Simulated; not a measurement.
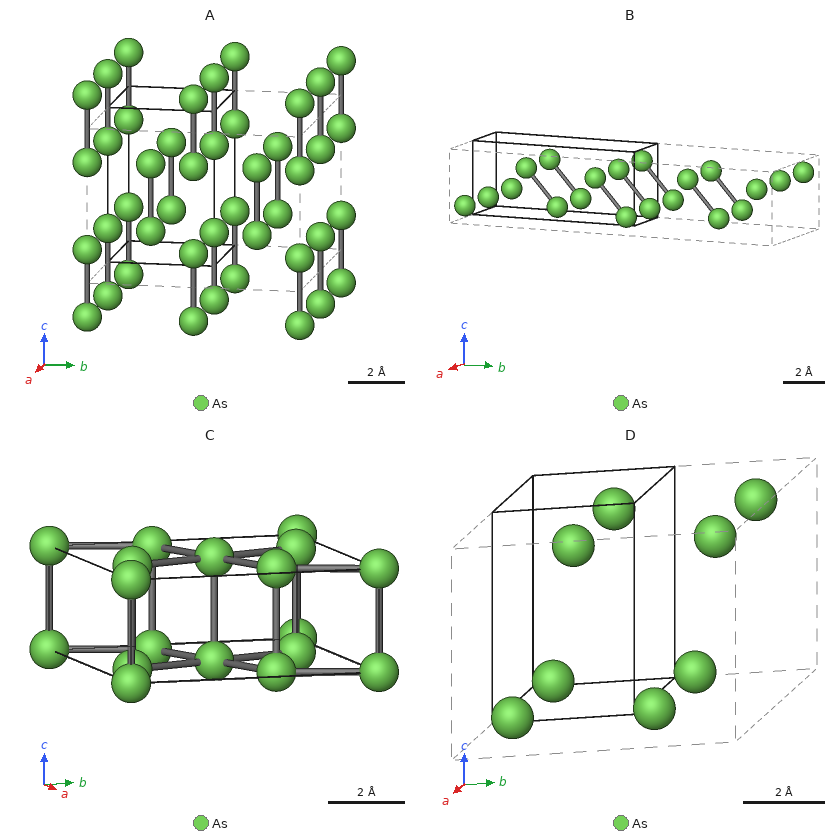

Four structures of As, each relaxed to rest (conventional cells in solid outline, small ones repeated, each panel with its own scale). Method: DFT PBE, scalar-relativistic, plane waves, PAW, without spin polarisation.

**Give the type and space group of each panel.**

A: 4 atoms a cell on a body-centred tetragonal lattice, I4/mmm; B: 4 atoms a cell on a base-centred orthorhombic lattice, Cmcm; C: 6 atoms a cell on a primitive tetragonal lattice, P4/mbm; D: 2 atoms a cell on a primitive hexagonal lattice, P-3m1.

**Rank them by energy, lowest first.**

D, then A (+53 meV/atom), B (+112 meV/atom) and C (+171 meV/atom), energies at zero smearing.

**Collect the results in a table.**

| panel | structure | E − E(lowest) (meV/atom) | volume (Å³/atom) | gap (eV) |
| --- | --- | --- | --- | --- |
| D | P-3m1 | 0 | 30.5 | 0.80 |
| A | I4/mmm | 53 | 21.5 | metal |
| B | Cmcm | 112 | 22.9 | metal |
| C | P4/mbm | 171 | 22.1 | metal |

Some of these may be structure types tried for this composition rather than known phases, and the most stable form need not be among them. Gaps are taken on the k-mesh, the band path or extra points of each run.

Run times: 4 timed runs behind this (PBE cell relaxation; inputs of 2 to 6 atoms) took 64 s to 5.4 min of wall time each, on one thread of Arm Neoverse V1 (where recorded). Some hosts were shared with other jobs. The program was a development build.
